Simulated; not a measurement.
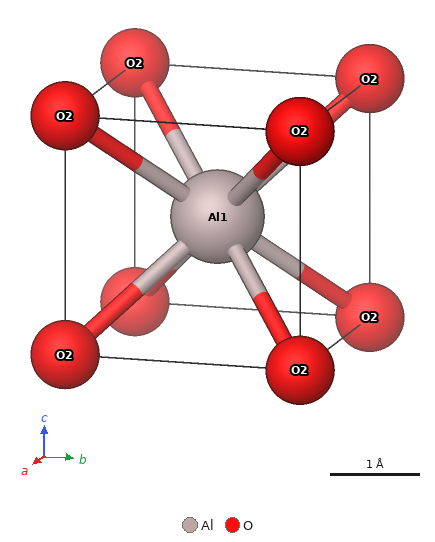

Figure 1. The input geometry of run 1 (ball-and-stick view of the cell of the calculation, seen slightly off an axis; atoms are numbered from 1 in the order of the input). An atom can appear more than once, as a periodic image. Near neighbours in the periodic cell (some may lie outside the picture): Al has 8 O at 2.40 Å; O has 8 Al at 2.40 Å.

# AlO: a changed input and its effect

System: AlO (Pm-3m, 2 atoms in the cell).
Method of run 1: Kohn-Sham DFT of a periodic cell, LDA, built-in PAW, no spin polarisation.

The structure was built on a prototype by a generator; it need not be a known phase. Text and figures count atoms from 1; the logs count them from 0 in places.

**Input file, run 1**
```yaml
crystal:
  lattice:
    - [2.76919, 0.0, 0.0]
    - [0.0, 2.76919, 0.0]
    - [0.0, 0.0, 2.76919]
  atoms:
    - { symbol: Al, position: [0.5, 0.5, 0.5] }
    - { symbol: O, position: [0.0, 0.0, 0.0] }
hamiltonian:
  xc: lda
  pseudopotentials: { kind: paw }
kpoints:
  mp_grid: { grid: [10, 10, 10] }
scf:
  occupations: { method: fermi_dirac, width: 0.05 }
output:
  forces: true
  stress: true
  eigenvalues: true
  write_density: true
  write_potential: true
  elf: true
  volumetric_format: npy
relax:
  f_tol: 0.01
  max_steps: 40
  cell: { stress_tol: 0.05 }
```

Launched with:
```bash
dft run input.yaml --threads 2 --pin off --max-ram 5632MiB --backend cpu --events-out ev --progress --plain --runs-dir out
```

Hardware: 2 threads of Arm Neoverse V1, 24 GiB of memory available, shared host.

**Output, shortened to warnings, some set-up lines, iterations and results (run 1)**
```
Basis set: ecut = 420 eV, 437 PW (Γ)
Symmetry: 48 space group operations
k-points: 56 of 1000
Initial density: superposition of atomic densities (neutral atoms: chi_scale 0, normalization atom), corrected by the library's trained network
[...]
SCF iter   1: F=—  HF=-1067.151286 eV  |F-HF|=—  |Δ(HF+E_count)|=         —  Δρ=1.87e-2  dr2=7.32e-2  ethr=1.77e-3  ⟨swp⟩=5.1  Hψ=3377  notcnv=0
SCF iter   2: F=—  HF=-1067.140360 eV  |F-HF|=—  |Δ(HF+E_count)|=   1.09e-2  Δρ=1.16e-2  dr2=3.06e-2  ethr=8.14e-4  ⟨swp⟩=1.1  Hψ=957  notcnv=0
SCF iter   3: F=—  HF=-1067.133574 eV  |F-HF|=—  |Δ(HF+E_count)|=   6.79e-3  Δρ=1.30e-3  dr2=1.74e-4  ethr=3.40e-4  ⟨swp⟩=2.6  Hψ=844  notcnv=0
SCF iter   4: F=—  HF=-1067.133521 eV  |F-HF|=—  |Δ(HF+E_count)|=   5.21e-5  Δρ=2.89e-4  dr2=1.65e-5  ethr=1.93e-6  ⟨swp⟩=2.4  Hψ=737  notcnv=0
SCF iter   5: F=—  HF=-1067.133518 eV  |F-HF|=—  |Δ(HF+E_count)|=   3.66e-6  Δρ=4.32e-5  dr2=4.02e-7  ethr=1.84e-7  ⟨swp⟩=1.5  Hψ=566  notcnv=0
[... 48 lines ...]
SCF iter   6: F=-1067.168732 eV  HF=-1067.168732 eV  |F-HF|=2.27e-13  |Δ(HF+E_count)|=  4.55e-13  Δρ=3.34e-10  dr2=6.67e-18  ethr=1.00e-12  ⟨swp⟩=1.0  Hψ=504  notcnv=0
SCF iter   7: F=-1067.168732 eV  HF=-1067.168732 eV  |F-HF|=0.00e0  |Δ(HF+E_count)|=  2.27e-13  Δρ=2.23e-11  dr2=7.04e-20  ethr=1.00e-12  ⟨swp⟩=1.0  Hψ=504  notcnv=0
SCF iter   8: F=-1067.168732 eV  HF=-1067.168732 eV  |F-HF|=0.00e0  |Δ(HF+E_count)|=    0.00e0  Δρ=1.89e-12  dr2=2.65e-22  ethr=1.00e-12  ⟨swp⟩=1.1  Hψ=1271  notcnv=0
SCF 7 converged in 8 iterations: F = -1067.168732 eV  dr2 = 2.65e-22
relax step   7: F+E_penalty+E_count = -1067.16873243 eV  Δ(F+E_penalty+E_count) = +2.733e-4 eV  max|allowed force component| = 3.698e-32 eV/Å  Δτ_max = 0.0000 Å  P = -0.013 …
basis re-selected at this cell: Δ(F+E_penalty+E_count) = +2.733e-4 eV, ΔP = -0.012 GPa vs the last step (what re-selecting the basis moved, of the pressure what is left beyond the Pulay correction that the steps carried, after the strain that the cell walked since its last selection, with what the …
SCF converged after 8 iterations
Free energy (F): -1067.168732 eV
Harris-Foulkes:  -1067.168732 eV  (|F-HF|=0.00e0)
Internal energy: -1067.160960 eV  (E = F + TS)
E sigma→0 (E₀):  -1067.164846 eV
Entropy (-TS):   -0.007772 eV (-3.886 meV/atom)
Fermi energy:    10.977506 eV
--- Per-component energies (eV) ---
  E_band       = 16.807960
  E_kinetic    = 197.353922
  E_local      = -337.785362  (includes V_loc(G=0)·N_el)
  E_nonlocal   = 60.923515
  E_hartree    = 129.716838
  E_xc         = -112.643986
  E_vxc        = -123.575279  (∫ρ·V_xc dr)
  E_paw        = -589.214613  (= ΣΔE_a)
  E_vpaw       = -39.544876  (= ΣTr[D̂ρ^β])
  E_aug_tail   = 0.002365  (compensation charges beyond the density's cutoff)
  E_ewald      = -415.666277
  E_core_change = 0.152638  (= ΣΔE_core)
  E_smearing   = -0.007772  (= −TS)
  E_closure    = 0.000000  (closes the sum)
  Σ components = -1067.168732   (vs F -1067.168732, Δ=0.00e0)
--- Forces (eV/Å), atoms counted from 1 ---
  atom   1  Al    -0.00000000    -0.00000000    -0.00000000
  atom   2  O      0.00000000    -0.00000000    -0.00000000
  max |Σ_I F_I| component: 7.40e-32 eV/Å
--- Stress (GPa, compression-positive) ---
       -0.012544      -0.000000       0.000000
       -0.000000      -0.012544       0.000000
        0.000000       0.000000      -0.012544
  P = ⅓ Tr σ = -0.0125 GPa (-0.125 kbar)
--- Relaxed structure (5 steps of the walk, 5 accepted, 2 SCFs on fresh bases) ---
  F+E_penalty+E_count = -1067.16873243 eV   max|allowed force component| = 3.698e-32 eV/Å   (the final SCF, on the basis selected at the relaxed cell)
  cell:  # Å, volume = 19.9377 Å³
    - [2.7115946140479945, 1.5407439555097885e-33, -1.2839532962581572e-34]
    - [1.0271626370065257e-33, 2.7115946140479945, 9.629649721936178e-35]
    - [2.5679065925163143e-34, 9.629649721936178e-35, 2.7115946140479945]
  atoms:
    - { symbol: Al, position: [0.5, 0.5, 0.5] }
    - { symbol: O, position: [1.9766870912681387e-48, -2.264953958744742e-49, 1.1591415687062008e-35] }
```

The input of run 2 differs as follows (lines with − go, lines with + come):
```diff
-  xc: lda
+  xc: r2scan
-  cell: { stress_tol: 0.05 }
+  cell: { stress_tol: 0.05, p_target: 10.0 }
```

What does this change do to the results?

The total energies belong to different methods, so their difference says nothing on which is more stable or more accurate. The pressure goes from −0.01 to 10.04 GPa. The volume per atom goes from 9.97 to 9.68 Å³. The functional changes from LDA to r2SCAN. The SCF takes 30 iterations over all geometry steps against 44. The default cutoff goes from 420 to 500 eV with the change. On the same kind of shared host run 2 took about 1.8 times as long.

**Output, shortened to warnings, some set-up lines, iterations and results (run 2)**
```
Basis set: ecut = 500 eV, 515 PW (Γ), exchange–correlation on 96×96×96 points (64 copies of the dense FFT grid, shifted against one another)
Symmetry: 48 space group operations
k-points: 56 of 1000
Initial density: superposition of atomic densities (neutral atoms: chi_scale 0, normalization atom), corrected by the library's trained network
[...]
SCF iter   1: F=—  HF=-1107.428244 eV  |F-HF|=—  |Δ(HF+E_count)|=         —  Δρ=5.45e-3  dr2=8.48e-3  dr2_τ=3.10e-2  ethr=1.77e-3  ⟨swp⟩=5.2  Hψ=3443  notcnv=0
SCF iter   2: F=—  HF=-1107.497547 eV  |F-HF|=—  |Δ(HF+E_count)|=   6.93e-2  Δρ=4.48e-3  dr2=5.22e-3  dr2_τ=8.05e-5  ethr=9.42e-5  ⟨swp⟩=2.0  Hψ=1454  notcnv=0
SCF iter   3: F=—  HF=-1107.496817 eV  |F-HF|=—  |Δ(HF+E_count)|=   7.30e-4  Δρ=4.03e-3  dr2=2.72e-3  dr2_τ=3.48e-4  ethr=5.80e-5  ⟨swp⟩=2.3  Hψ=960  notcnv=0
SCF iter   4: F=—  HF=-1107.496329 eV  |F-HF|=—  |Δ(HF+E_count)|=   4.88e-4  Δρ=1.15e-3  dr2=2.61e-4  dr2_τ=4.93e-6  ethr=3.02e-5  ⟨swp⟩=1.8  Hψ=615  notcnv=0
SCF iter   5: F=—  HF=-1107.496384 eV  |F-HF|=—  |Δ(HF+E_count)|=   5.51e-5  Δρ=7.69e-4  dr2=1.34e-4  dr2_τ=5.79e-6  ethr=2.90e-6  ⟨swp⟩=1.0  Hψ=504  notcnv=0
[... 30 lines ...]
SCF iter   4: F=—  HF=-1107.465483 eV  |F-HF|=—  |Δ(HF+E_count)|=   9.84e-8  Δρ=4.63e-6  dr2=6.97e-10  dr2_τ=8.26e-10  ethr=4.82e-9  ⟨swp⟩=2.1  Hψ=659  notcnv=0
SCF iter   5: F=—  HF=-1107.465483 eV  |F-HF|=—  |Δ(HF+E_count)|=   3.19e-9  Δρ=1.13e-6  dr2=5.13e-11  dr2_τ=4.24e-11  ethr=7.74e-12  ⟨swp⟩=2.0  Hψ=768  notcnv=0
SCF iter   6: F=-1107.465483 eV  HF=-1107.465483 eV  |F-HF|=1.59e-12  |Δ(HF+E_count)|=  1.17e-10  Δρ=1.72e-7  dr2=4.01e-12  dr2_τ=4.11e-13  ethr=1.00e-12  ⟨swp⟩=5.1  Hψ=1796  …
SCF 5 converged in 6 iterations: F = -1107.465483 eV  dr2 = 4.01e-12
relax step   5: F+E_penalty+E_count = -1107.46548327 eV  Δ(F+E_penalty+E_count) = +1.004e-3 eV  max|allowed force component| = 8.628e-32 eV/Å  Δτ_max = 0.0000 Å  P = +10.045 …
basis re-selected at this cell: Δ(F+E_penalty+E_count) = +1.004e-3 eV, ΔP = +0.043 GPa vs the last step (what re-selecting the basis moved, of the pressure what is left beyond the Pulay correction that the steps carried, after the strain that the cell walked since its last selection, with what the …
SCF converged after 6 iterations
Free energy (F): -1107.465483 eV
Harris-Foulkes:  -1107.465483 eV  (|F-HF|=1.59e-12)
Internal energy: -1107.456269 eV  (E = F + TS)
E sigma→0 (E₀):  -1107.460876 eV
Entropy (-TS):   -0.009214 eV (-4.607 meV/atom)
Fermi energy:    12.060901 eV
--- Per-component energies (eV) ---
  E_band       = 16.667914
  E_kinetic    = 200.791549
  E_local      = -333.559946  (includes V_loc(G=0)·N_el)
  E_nonlocal   = 57.375221
  E_hartree    = 130.664738
  E_xc         = -110.876363
  E_vxc        = -138.861751  (∫ρ·V_xc dr)
  E_paw        = -632.026178  (= ΣΔE_a)
  E_vpaw       = -39.077324  (= ΣTr[D̂ρ^β])
  E_aug_tail   = 0.001007  (compensation charges beyond the density's cutoff)
  E_vtau       = 8.669723  (kinetic-family band-sum trace: ∫τ·v_τ [+ j·A + Jᵃ·Aᵃ] dr)
  E_ewald      = -419.734248
  E_core_change = -0.092049  (= ΣΔE_core)
  E_smearing   = -0.009214  (= −TS)
  E_closure    = 0.000000  (closes the sum)
  Σ components = -1107.465483   (vs F -1107.465483, Δ=0.00e0)
--- Forces (eV/Å), atoms counted from 1 ---
  atom   1  Al     0.00000000     0.00000000    -0.00000000
  atom   2  O     -0.00000000     0.00000000     0.00000000
  max |Σ_I F_I| component: 1.23e-31 eV/Å
--- Stress (GPa, compression-positive) ---
       10.044714       0.000000       0.000000
        0.000000      10.044714       0.000000
        0.000000       0.000000      10.044714
  P = ⅓ Tr σ = 10.0447 GPa (100.447 kbar)
--- Relaxed structure (4 steps of the walk, 4 accepted, 1 SCFs on fresh bases) ---
  F+E_penalty+E_count = -1107.46548327 eV   max|allowed force component| = 8.628e-32 eV/Å   (the final SCF, on the basis selected at the relaxed cell)
  cell:  # Å, volume = 19.3636 Å³
    - [2.6853144422924866, 5.216060266048763e-34, -2.6481536735324493e-34]
[...]
```

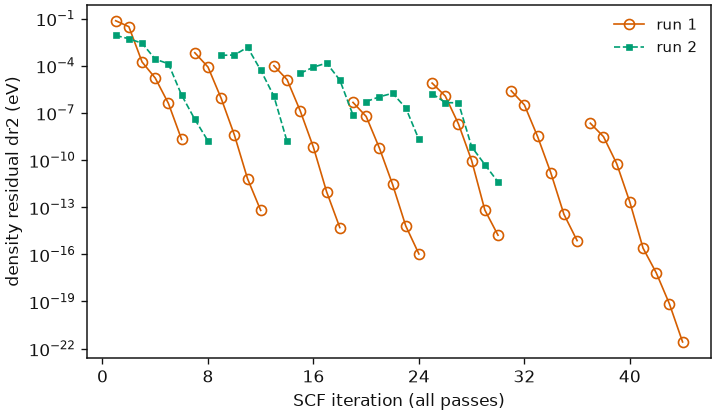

Figure 2. Convergence of the two runs: density residual dr2 against the SCF iteration. A break in a curve parts two SCF passes. Run 1 takes 44 iterations in all, and run 2 takes 30.

**The two runs side by side**

```csv
quantity,run 1,run 2
outcome,converged,converged
free energy per atom (eV),−533.5844,−553.7327
"energy per atom, smearing taken to zero (eV)",−533.5824,−553.7304
gap on the mesh (eV),0.00,0.00
pressure (GPa),−0.01,10.04
volume per atom (Å³),9.97,9.68
largest force (eV/Å),0.000,0.000
SCF iterations,44,30
irreducible k-points,56,56
wall time (shared host),3.6 s,6.5 s
```

For both runs: The cell holds an odd number of electrons but the run has no spin polarisation. For run 2: The cell was relaxed to the target pressure of the input; what is minimised is then the enthalpy E + pV.
